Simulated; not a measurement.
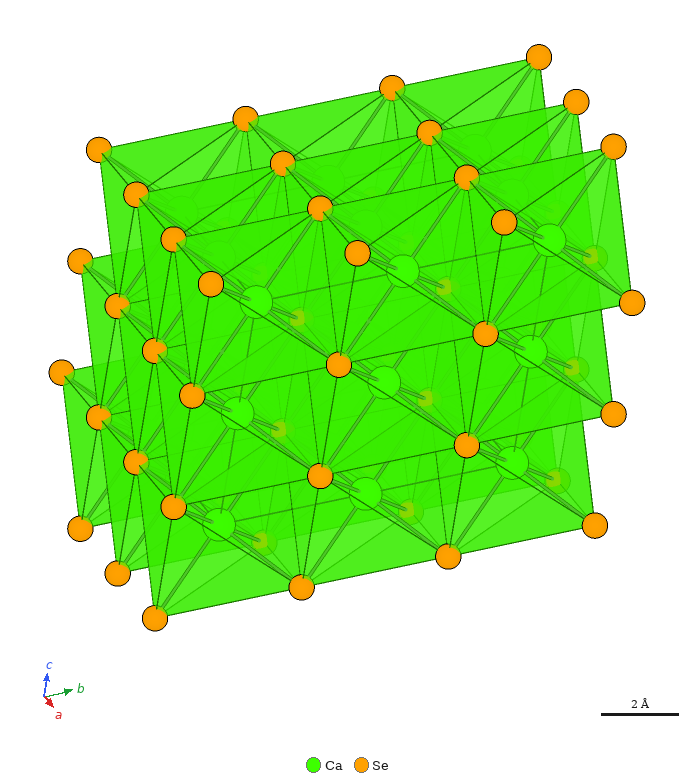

The structure as given in the input (polyhedral view of the cell of the calculation, seen slightly off an axis; polyhedra are completed across the faces of the cell). An atom can appear more than once, as a periodic image.

# Molecular dynamics, with input and output: CaSe (part 1 of 2)

System: CaSe (Fm-3m, 16 atoms in the cell).
Method: DFT, PBEsol, plane waves, PAW, no spin polarisation.

The structure was built on a prototype by a generator. The geometry comes from this level: r2SCAN. It belongs to a series of runs on one base structure; here: NVT, Langevin thermostat at 800 K.

Log
```
Warning: md: disabling space-group detection — thermal motion breaks the input geometry's symmetry, so no spatial operation reduces the k-mesh or symmetrises the density; time reversal is kept, so that k and −k are solved as one point where they differ and the mesh holds both, and exact exchange and, on two spinor components, a DFT+U term hold to it where the run has them: on two components no moment then forms, and a state that bears one, which a typed moment (crystal.atoms[].spin; refused beside efield: under a hybrid functional) reaches, can lie lower, under hf by electronvolts; crystal.symmetry.detect: false (a key that needs symmetry detection or time reversal refuses this as the deck is read) with time_reversal: false beside it drops time reversal too
Engine: dft, aarch64-unknown-linux-gnu
Pseudopotentials: kind: paw
Pseudopotential: Ca, paw, valence charge 10, recommended cutoff 420 eV (normal), Ca.paw
Pseudopotential: Se, paw, valence charge 16, recommended cutoff 420 eV (normal), Se.paw
Functional definition: PBEsol
  exchange = pbesol_x
  correlation = pbesol_c
Crystal: 16 atoms, lattice volume = 418.126 Å³
Basis set: ecut = 420 eV, 8099 PW (Γ), exchange–correlation on 120×120×120 points (8 copies of the dense FFT grid, shifted against one another)
Bands: 125, of which v1, the nominal top of the filled ones, is band 104 counted from 1 (103 counted from 0)
Symmetry: 1 space group operations
k-points: 8
Non-local potential: Ca, projectors of the file, l = 0: 3, l = 1: 2, l = 2: 2
Non-local potential: Se, projectors of the file, l = 0: 2, l = 1: 2, l = 2: 3, l = 3: 1
PAW form: soft (Blöchl's): semilocal exchange-correlation on the pseudo side does not see the compensation charge
PAW frozen core: Ca, regenerated for the run's functional, and the local potential with it (the file was generated under x = pbe(κ = 0.804, μ = 0.2195149727645171), c = pbe(β = 0.06672455060314922))
PAW frozen core: Se, regenerated for the run's functional, and the local potential with it (the file was generated under x = pbe(κ = 0.804, μ = 0.2195149727645171), c = pbe(β = 0.06672455060314922))
PAW one-centre angular grid: Ca, 110 points (default); XC on 64 Gauss nodes
PAW one-centre angular grid: Se, 590 points (default); XC on 64 Gauss nodes
Initial density: superposition of atomic densities (neutral atoms: chi_scale 0, normalization atom), corrected by the library's trained network
Initial wavefunctions: pseudopotential atomic-orbital guess
Functional: x = pbesol(κ = 0.804, μ = 0.12345679012345678), c = pbesol(β = 0.046)
SCF iter   1: F=—  HF=-57776.119867 eV  |F-HF|=—  |Δ(HF+E_count)|=         —  Δρ=2.54e-3  dr2=3.27e-2  ethr=1.77e-3  ⟨swp⟩=10.4  Hψ=4776  notcnv=0  defer=3
preconditioner: auto → Resta (q_TF=auto, 2.429 Å⁻¹)  ε∞=4.0  [insulator: Δε(μ)=1.922 eV  Ē_g=8.442 eV  σ=0.069 eV  W_gap=1.00  n_scr=112 (ndim 8)  ℏωp=14.5 eV  f_vac=0.002  D(μ)=0.00/eV (n_scr^D=0)  ε∞_Penn≈4.0]
SCF iter   2: F=—  HF=-57776.108834 eV  |F-HF|=—  |Δ(HF+E_count)|=   1.10e-2  Δρ=1.31e-3  dr2=9.11e-3  ethr=1.57e-5  ⟨swp⟩=3.0  Hψ=2025  notcnv=0  defer=9
SCF iter   3: F=—  HF=-57776.107416 eV  |F-HF|=—  |Δ(HF+E_count)|=   1.42e-3  Δρ=3.46e-4  dr2=3.84e-4  ethr=4.38e-6  ⟨swp⟩=2.0  Hψ=1178  notcnv=0  defer=9
SCF iter   4: F=—  HF=-57776.107588 eV  |F-HF|=—  |Δ(HF+E_count)|=   1.72e-4  Δρ=8.97e-5  dr2=3.95e-5  ethr=1.85e-7  ⟨swp⟩=3.0  Hψ=1846  notcnv=0  defer=9
SCF iter   5: F=—  HF=-57776.107600 eV  |F-HF|=—  |Δ(HF+E_count)|=   1.15e-5  Δρ=3.08e-5  dr2=4.88e-6  ethr=1.90e-8  ⟨swp⟩=2.0  Hψ=1761  notcnv=0  defer=9
SCF iter   6: F=—  HF=-57776.108016 eV  |F-HF|=—  |Δ(HF+E_count)|=   4.16e-4  Δρ=9.66e-6  dr2=3.61e-7  ethr=2.34e-9  ⟨swp⟩=2.0  Hψ=1761  notcnv=0  defer=9
SCF iter   7: F=-57776.108016 eV  HF=-57776.108016 eV  |F-HF|=2.92e-9  |Δ(HF+E_count)|=   3.63e-7  Δρ=1.57e-6  dr2=1.52e-8  ethr=7.69e-12  ⟨swp⟩=3.1  Hψ=3383  notcnv=0
SCF 1 converged in 7 iterations: F = -57776.108016 eV  dr2 = 1.52e-8
  greatest PAW one-centre occupation: 1.000 electrons in one spin orbital (limit 2), on the Se atom at site 15 (counted from 0), in its partial waves of l = 2
md step     0: t =     0.00 fs  T =   750.0 K  F+E_penalty+E_count = -57776.10801604 eV  E_kin = 1.551120 eV  (7 SCF iters)
Initial density: handed on by an earlier stage of this run
Initial wavefunctions: those handed on with the density
iter 1 solved again at ethr=2.45e-6 eV; its pass at ethr=3.10e-3 eV (dr2=5.10e-3 eV) is discarded
SCF iter   1: F=—  HF=-57776.106611 eV  |F-HF|=—  |Δ(HF+E_count)|=         —  Δρ=9.29e-4  dr2=5.37e-3  ethr=2.45e-6  ⟨swp⟩=3.0  Hψ=4728  notcnv=0
preconditioner: auto → Resta (q_TF=auto, 2.429 Å⁻¹)  ε∞=4.0  [insulator: Δε(μ)=1.952 eV  Ē_g=8.455 eV  σ=0.069 eV  W_gap=1.00  n_scr=112 (ndim 8)  ℏωp=14.5 eV  f_vac=0.000  D(μ)=0.00/eV (n_scr^D=0)  ε∞_Penn≈4.0]
SCF iter   2: F=—  HF=-57776.105156 eV  |F-HF|=—  |Δ(HF+E_count)|=   1.46e-3  Δρ=4.16e-4  dr2=9.10e-4  ethr=2.45e-6  ⟨swp⟩=2.0  Hψ=1422  notcnv=0
SCF iter   3: F=—  HF=-57776.104901 eV  |F-HF|=—  |Δ(HF+E_count)|=   2.55e-4  Δρ=8.62e-5  dr2=3.77e-5  ethr=4.37e-7  ⟨swp⟩=2.0  Hψ=1425  notcnv=0
SCF iter   4: F=—  HF=-57776.104884 eV  |F-HF|=—  |Δ(HF+E_count)|=   1.71e-5  Δρ=1.77e-5  dr2=1.18e-6  ethr=1.81e-8  ⟨swp⟩=2.0  Hψ=1378  notcnv=0
SCF iter   5: F=—  HF=-57776.105307 eV  |F-HF|=—  |Δ(HF+E_count)|=   4.23e-4  Δρ=6.42e-6  dr2=1.83e-7  ethr=5.67e-10  ⟨swp⟩=2.0  Hψ=1832  notcnv=0
SCF iter   6: F=—  HF=-57776.105307 eV  |F-HF|=—  |Δ(HF+E_count)|=   8.87e-8  Δρ=2.77e-6  dr2=2.85e-8  ethr=8.80e-11  ⟨swp⟩=2.0  Hψ=1832  notcnv=0
SCF iter   7: F=-57776.105307 eV  HF=-57776.105307 eV  |F-HF|=3.71e-10  |Δ(HF+E_count)|=   2.25e-8  Δρ=5.30e-7  dr2=1.34e-9  ethr=7.69e-12  ⟨swp⟩=4.1  Hψ=2807  notcnv=0
SCF 2 converged in 7 iterations: F = -57776.105307 eV  dr2 = 1.34e-9
  greatest PAW one-centre occupation: 1.000 electrons in one spin orbital (limit 2), on the Se atom at site 13 (counted from 0), in its partial waves of l = 2
md step     1: t =     1.50 fs  T =   744.8 K  F+E_penalty+E_count = -57776.10530674 eV  E_kin = 1.540393 eV  (7 SCF iters)
[... from here on the SCF iterations and repeated set-up lines of each step are left out, up to the last step ...]
SCF 3 converged in 7 iterations: F = -57776.097546 eV  dr2 = 1.32e-9
md step     2: t =     3.00 fs  T =   684.9 K  F+E_penalty+E_count = -57776.09754578 eV  E_kin = 1.416401 eV  (7 SCF iters)
SCF 4 converged in 7 iterations: F = -57776.085194 eV  dr2 = 1.49e-9
md step     3: t =     4.50 fs  T =   681.8 K  F+E_penalty+E_count = -57776.08519401 eV  E_kin = 1.410132 eV  (7 SCF iters)
SCF 5 converged in 7 iterations: F = -57776.068191 eV  dr2 = 1.57e-9
md step     4: t =     6.00 fs  T =   700.3 K  F+E_penalty+E_count = -57776.06819094 eV  E_kin = 1.448251 eV  (7 SCF iters)
SCF 6 converged in 4 iterations: F = -57776.045950 eV  dr2 = 1.06e-8
md step     5: t =     7.50 fs  T =   788.9 K  F+E_penalty+E_count = -57776.04594971 eV  E_kin = 1.631497 eV  (4 SCF iters)
SCF 7 converged in 5 iterations: F = -57776.018366 eV  dr2 = 3.89e-9
md step     6: t =     9.00 fs  T =   750.3 K  F+E_penalty+E_count = -57776.01836587 eV  E_kin = 1.551756 eV  (5 SCF iters)
SCF 8 converged in 5 iterations: F = -57775.985289 eV  dr2 = 7.55e-9
md step     7: t =    10.50 fs  T =   780.8 K  F+E_penalty+E_count = -57775.98528865 eV  E_kin = 1.614740 eV  (5 SCF iters)
SCF 9 converged in 5 iterations: F = -57775.946207 eV  dr2 = 4.38e-9
md step     8: t =    12.00 fs  T =   832.6 K  F+E_penalty+E_count = -57775.94620720 eV  E_kin = 1.721903 eV  (5 SCF iters)
SCF 10 converged in 5 iterations: F = -57775.901463 eV  dr2 = 3.61e-9
md step     9: t =    13.50 fs  T =   850.7 K  F+E_penalty+E_count = -57775.90146289 eV  E_kin = 1.759348 eV  (5 SCF iters)
SCF 11 converged in 7 iterations: F = -57775.851528 eV  dr2 = 1.59e-9
md step    10: t =    15.00 fs  T =   839.2 K  F+E_penalty+E_count = -57775.85152767 eV  E_kin = 1.735575 eV  (7 SCF iters)
SCF 12 converged in 5 iterations: F = -57775.796426 eV  dr2 = 4.93e-9
md step    11: t =    16.50 fs  T =   836.8 K  F+E_penalty+E_count = -57775.79642623 eV  E_kin = 1.730623 eV  (5 SCF iters)
SCF 13 converged in 5 iterations: F = -57775.736585 eV  dr2 = 4.87e-9
md step    12: t =    18.00 fs  T =   816.0 K  F+E_penalty+E_count = -57775.73658535 eV  E_kin = 1.687605 eV  (5 SCF iters)
SCF 14 converged in 5 iterations: F = -57775.673593 eV  dr2 = 4.58e-9
md step    13: t =    19.50 fs  T =   773.3 K  F+E_penalty+E_count = -57775.67359260 eV  E_kin = 1.599249 eV  (5 SCF iters)
SCF 15 converged in 5 iterations: F = -57775.608002 eV  dr2 = 2.51e-9
md step    14: t =    21.00 fs  T =   740.6 K  F+E_penalty+E_count = -57775.60800186 eV  E_kin = 1.531586 eV  (5 SCF iters)
SCF 16 converged in 5 iterations: F = -57775.539802 eV  dr2 = 3.38e-9
md step    15: t =    22.50 fs  T =   729.1 K  F+E_penalty+E_count = -57775.53980190 eV  E_kin = 1.507891 eV  (5 SCF iters)
SCF 17 converged in 5 iterations: F = -57775.468175 eV  dr2 = 5.54e-9
md step    16: t =    24.00 fs  T =   757.8 K  F+E_penalty+E_count = -57775.46817489 eV  E_kin = 1.567288 eV  (5 SCF iters)
SCF 18 converged in 5 iterations: F = -57775.392742 eV  dr2 = 4.66e-9
md step    17: t =    25.50 fs  T =   753.1 K  F+E_penalty+E_count = -57775.39274171 eV  E_kin = 1.557600 eV  (5 SCF iters)
SCF 19 converged in 5 iterations: F = -57775.313879 eV  dr2 = 6.18e-9
md step    18: t =    27.00 fs  T =   805.2 K  F+E_penalty+E_count = -57775.31387901 eV  E_kin = 1.665291 eV  (5 SCF iters)
SCF 20 converged in 5 iterations: F = -57775.232738 eV  dr2 = 4.93e-9
md step    19: t =    28.50 fs  T =   760.3 K  F+E_penalty+E_count = -57775.23273846 eV  E_kin = 1.572368 eV  (5 SCF iters)
SCF 21 converged in 7 iterations: F = -57775.152310 eV  dr2 = 1.58e-9
md step    20: t =    30.00 fs  T =   678.5 K  F+E_penalty+E_count = -57775.15231038 eV  E_kin = 1.403176 eV  (7 SCF iters)
SCF 22 converged in 5 iterations: F = -57775.071694 eV  dr2 = 4.27e-9
md step    21: t =    31.50 fs  T =   694.7 K  F+E_penalty+E_count = -57775.07169393 eV  E_kin = 1.436843 eV  (5 SCF iters)
SCF 23 converged in 5 iterations: F = -57774.989769 eV  dr2 = 2.74e-9
md step    22: t =    33.00 fs  T =   663.0 K  F+E_penalty+E_count = -57774.98976884 eV  E_kin = 1.371132 eV  (5 SCF iters)
SCF 24 converged in 5 iterations: F = -57774.910162 eV  dr2 = 3.42e-9
md step    23: t =    34.50 fs  T =   622.6 K  F+E_penalty+E_count = -57774.91016208 eV  E_kin = 1.287543 eV  (5 SCF iters)
SCF 25 converged in 5 iterations: F = -57774.832352 eV  dr2 = 5.62e-9
md step    24: t =    36.00 fs  T =   626.4 K  F+E_penalty+E_count = -57774.83235205 eV  E_kin = 1.295406 eV  (5 SCF iters)
SCF 26 converged in 5 iterations: F = -57774.754672 eV  dr2 = 3.43e-9
md step    25: t =    37.50 fs  T =   608.5 K  F+E_penalty+E_count = -57774.75467168 eV  E_kin = 1.258554 eV  (5 SCF iters)
SCF 27 converged in 5 iterations: F = -57774.678035 eV  dr2 = 3.69e-9
md step    26: t =    39.00 fs  T =   614.3 K  F+E_penalty+E_count = -57774.67803530 eV  E_kin = 1.270460 eV  (5 SCF iters)
SCF 28 converged in 5 iterations: F = -57774.602738 eV  dr2 = 3.28e-9
md step    27: t =    40.50 fs  T =   585.6 K  F+E_penalty+E_count = -57774.60273809 eV  E_kin = 1.211089 eV  (5 SCF iters)
SCF 29 converged in 5 iterations: F = -57774.530607 eV  dr2 = 4.35e-9
md step    28: t =    42.00 fs  T =   526.2 K  F+E_penalty+E_count = -57774.53060717 eV  E_kin = 1.088333 eV  (5 SCF iters)
SCF 30 converged in 5 iterations: F = -57774.465762 eV  dr2 = 4.26e-9
md step    29: t =    43.50 fs  T =   506.5 K  F+E_penalty+E_count = -57774.46576170 eV  E_kin = 1.047462 eV  (5 SCF iters)
iter 1 solved again at ethr=1.01e-6 eV; its pass at ethr=3.10e-3 eV (dr2=2.11e-3 eV) is discarded
SCF iter   1: F=—  HF=-57774.407292 eV  |F-HF|=—  |Δ(HF+E_count)|=         —  Δρ=7.32e-4  dr2=2.23e-3  ethr=1.01e-6  ⟨swp⟩=2.4  Hψ=5272  notcnv=0
preconditioner: auto → Resta (q_TF=auto, 2.429 Å⁻¹)  ε∞=4.0  [insulator: Δε(μ)=1.941 eV  Ē_g=8.340 eV  σ=0.069 eV  W_gap=1.00  n_scr=112 (ndim 8)  ℏωp=14.5 eV  f_vac=0.002  D(μ)=0.00/eV (n_scr^D=0)  ε∞_Penn≈4.0]
SCF iter   2: F=—  HF=-57774.406648 eV  |F-HF|=—  |Δ(HF+E_count)|=   6.44e-4  Δρ=3.41e-4  dr2=4.47e-4  ethr=1.01e-6  ⟨swp⟩=2.0  Hψ=1408  notcnv=0
SCF iter   3: F=—  HF=-57774.406521 eV  |F-HF|=—  |Δ(HF+E_count)|=   1.28e-4  Δρ=5.86e-5  dr2=1.87e-5  ethr=2.15e-7  ⟨swp⟩=2.0  Hψ=1768  notcnv=0
SCF iter   4: F=—  HF=-57774.406519 eV  |F-HF|=—  |Δ(HF+E_count)|=   1.26e-6  Δρ=1.46e-5  dr2=9.26e-7  ethr=8.99e-9  ⟨swp⟩=2.0  Hψ=1752  notcnv=0
SCF iter   5: F=—  HF=-57774.406942 eV  |F-HF|=—  |Δ(HF+E_count)|=   4.23e-4  Δρ=5.37e-6  dr2=1.30e-7  ethr=4.45e-10  ⟨swp⟩=2.0  Hψ=1776  notcnv=0
SCF iter   6: F=—  HF=-57774.406942 eV  |F-HF|=—  |Δ(HF+E_count)|=   1.09e-8  Δρ=2.10e-6  dr2=2.01e-8  ethr=6.25e-11  ⟨swp⟩=2.0  Hψ=1769  notcnv=0
SCF iter   7: F=-57774.406942 eV  HF=-57774.406942 eV  |F-HF|=2.91e-11  |Δ(HF+E_count)|=   1.31e-8  Δρ=4.36e-7  dr2=1.07e-9  ethr=7.69e-12  ⟨swp⟩=3.5  Hψ=2804  notcnv=0
SCF 31 converged in 7 iterations: F = -57774.406942 eV  dr2 = 1.07e-9
md step    30: t =    45.00 fs  T =   493.2 K  F+E_penalty+E_count = -57774.40694215 eV  E_kin = 1.019921 eV  (7 SCF iters)
```

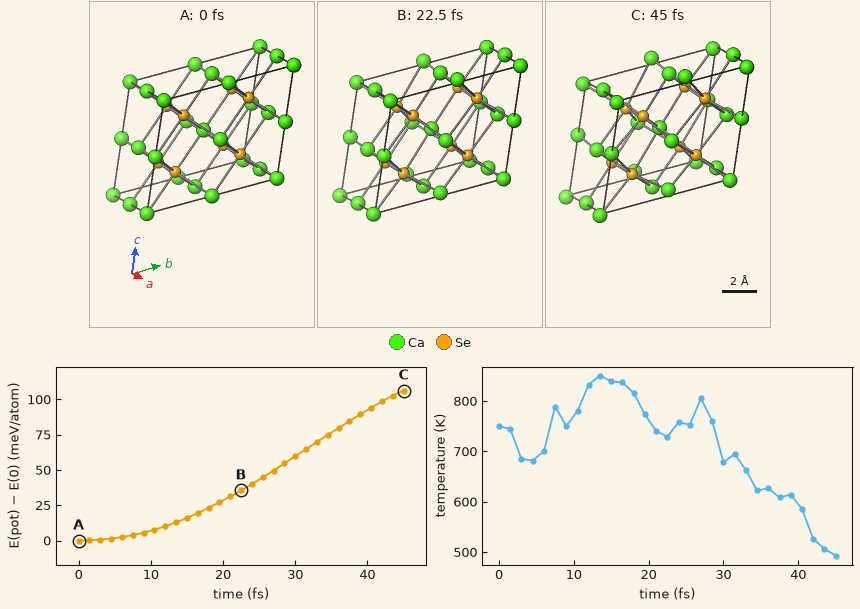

Frames of the molecular dynamics (ball-and-stick, reduced simulation cell, seen slightly off an axis) above the curves, on which the letters mark them. The trajectory kept here has 31 frames over 45 fs. The temperature starts at 750 K, ranges from 493 to 851 K and averages 652 K over the second half. The potential energy ends 106.3 meV/atom above its first value. With the common drift removed, the root-mean-square displacement is 0.23 Å, and Ca5 has moved furthest (0.40 Å).

```
SCF converged after 7 iterations
Free energy (F): -57774.406942 eV
Harris-Foulkes:  -57774.406942 eV  (|F-HF|=2.91e-11)
Internal energy: -57774.406942 eV  (E = F + TS)
E sigma→0 (E₀):  -57774.406942 eV
Entropy (-TS):   -0.000001 eV (-0.000 meV/atom)
Fermi energy:    7.883369 eV
--- Per-component energies (eV) ---
  E_band       = -4128.432495
  E_kinetic    = 3189.561043
  E_local      = -26024.231537  (includes V_loc(G=0)·N_el)
  E_nonlocal   = -4233.080096
  E_hartree    = 11934.256004
  E_xc         = -1925.190839
  E_vxc        = -2163.140310  (∫ρ·V_xc dr)
  E_paw        = -21631.836079  (= ΣΔE_a)
  E_vpaw       = 1233.950089  (= ΣTr[D̂ρ^β])
  E_aug_tail   = -0.004808  (compensation charges beyond the density's cutoff)
  E_ewald      = -19092.898589
  E_core_change = 9.017958  (= ΣΔE_core)
  E_smearing   = -0.000001  (= −TS)
  E_closure    = -0.000000  (closes the sum)
  Σ components = -57774.406942   (vs F -57774.406942, Δ=0.00e0)
--- Forces (eV/Å), atoms counted from 1 ---
  atom   1  Ca     0.87169576    -0.35422767     0.19257297
  atom   2  Se     0.10798239    -0.52200569     0.04732639
  atom   3  Ca    -0.57002174     0.11458135     0.42233809
  atom   4  Se    -0.17863642     1.11317265    -0.94679770
  atom   5  Ca    -1.52545546    -0.78513213     0.24350969
  atom   6  Se     0.22044620    -0.32731800    -0.56827782
  atom   7  Ca     1.06839906    -0.45800240     0.72938068
  atom   8  Se     0.16443973    -0.40200149     0.60881190
  atom   9  Ca    -0.66392824    -0.19152898     0.42526228
  atom  10  Se    -0.08102354    -0.15865847    -0.82819500
  atom  11  Ca     0.03646694     1.06335244    -0.04730274
  atom  12  Se    -0.12749259     1.42376380    -0.46990654
  atom  13  Ca    -0.16637739     0.61031073     0.40580274
  atom  14  Se     1.15097580     0.22697890     0.25465724
  atom  15  Ca    -0.40257406    -0.85183358     0.46356398
  atom  16  Se     0.09510438    -0.50144382    -0.93275846
  max |Σ_I F_I| component: 1.23e-5 eV/Å
--- MD trajectory: 30 steps, t = 0.0 → 45.0 fs ---
  final state: T = 493.2 K   F+E_penalty+E_count = -57774.40694215 eV   E_kin = 1.019921 eV
```

Trajectory as extended XYZ (Å, eV, eV/Å), 14 of the 31 frames kept, from step=0 to step=30
```
16
Lattice="0.0000 5.9351 5.9351 5.9351 0.0000 5.9351 5.9351 5.9351 0.0000" Properties=species:S:1:pos:R:3:forces:R:3 step=0 time_fs=0.0 energy=-57776.10802 temperature=750.0
Ca    0.0000    0.0000    0.0000    0.0000   0.0000   0.0000
Se    2.9675    2.9675    2.9675    0.0000   0.0000   0.0000
Ca    2.9675    2.9675    0.0000    0.0000   0.0000   0.0000
Se    5.9351    5.9351    2.9675    0.0000   0.0000   0.0000
Ca    2.9675    0.0000    2.9675    0.0000   0.0000   0.0000
Se    5.9351    2.9675    5.9351    0.0000   0.0000   0.0000
Ca    5.9351    2.9675    2.9675    0.0000   0.0000   0.0000
Se    8.9026    5.9351    5.9351    0.0000   0.0000   0.0000
Ca    0.0000    2.9675    2.9675    0.0000   0.0000   0.0000
Se    2.9675    5.9351    5.9351    0.0000   0.0000   0.0000
Ca    2.9675    5.9351    2.9675    0.0000   0.0000   0.0000
Se    5.9351    8.9026    5.9351    0.0000   0.0000   0.0000
Ca    2.9675    2.9675    5.9351    0.0000   0.0000   0.0000
Se    5.9351    5.9351    8.9026    0.0000   0.0000   0.0000
Ca    5.9351    5.9351    5.9351    0.0000   0.0000   0.0000
Se    8.9026    8.9026    8.9026    0.0000   0.0000   0.0000
16
Lattice="0.0000 5.9351 5.9351 5.9351 0.0000 5.9351 5.9351 5.9351 0.0000" Properties=species:S:1:pos:R:3:forces:R:3 step=2 time_fs=3.0 energy=-57776.09755 temperature=684.9
Ca   -0.0038    0.0112   -0.0101    0.0022  -0.0549   0.0714
Se    2.9596    2.9739    2.9619    0.0195  -0.0029   0.0095
Ca    2.9804    2.9544   -0.0080   -0.0332   0.0708  -0.0056
Se    5.9432    5.9193    2.9809   -0.0385   0.0704  -0.0823
Ca    2.9948    0.0127    2.9677   -0.1233  -0.0609   0.0091
Se    5.9297    2.9741    5.9435    0.0389  -0.0336  -0.0520
Ca    5.9149    2.9727    2.9551    0.0947  -0.0019   0.0307
Se    8.9103    5.9421    5.9183   -0.0138  -0.0361   0.0944
Ca    0.0036    2.9696    2.9577   -0.0473  -0.0504   0.0500
Se    2.9587    5.9357    5.9476    0.0268  -0.0107  -0.0559
Ca    2.9611    5.9260    2.9785    0.0410   0.0748  -0.0584
Se    5.9433    8.8890    5.9326   -0.0153   0.0589  -0.0132
Ca    2.9783    2.9670    5.9370   -0.0539  -0.0044   0.0332
Se    5.9291    5.9345    8.8993    0.0625   0.0127  -0.0010
Ca    5.9351    5.9290    5.9252    0.0281   0.0204   0.0139
Se    8.8974    8.9111    8.9125    0.0116  -0.0523  -0.0437
```

Run time: the PBEsol dynamics run behind this (16 atoms in its input) took 2.9 min on 4 threads of Arm Neoverse V1, with a peak memory of 1.6 GiB. Command: `dft run input.yaml --threads 4 --pin off --max-ram 3686MiB --backend cpu --events-out ev --progress --plain --runs-dir out`. The host was shared, and the program was a development build.
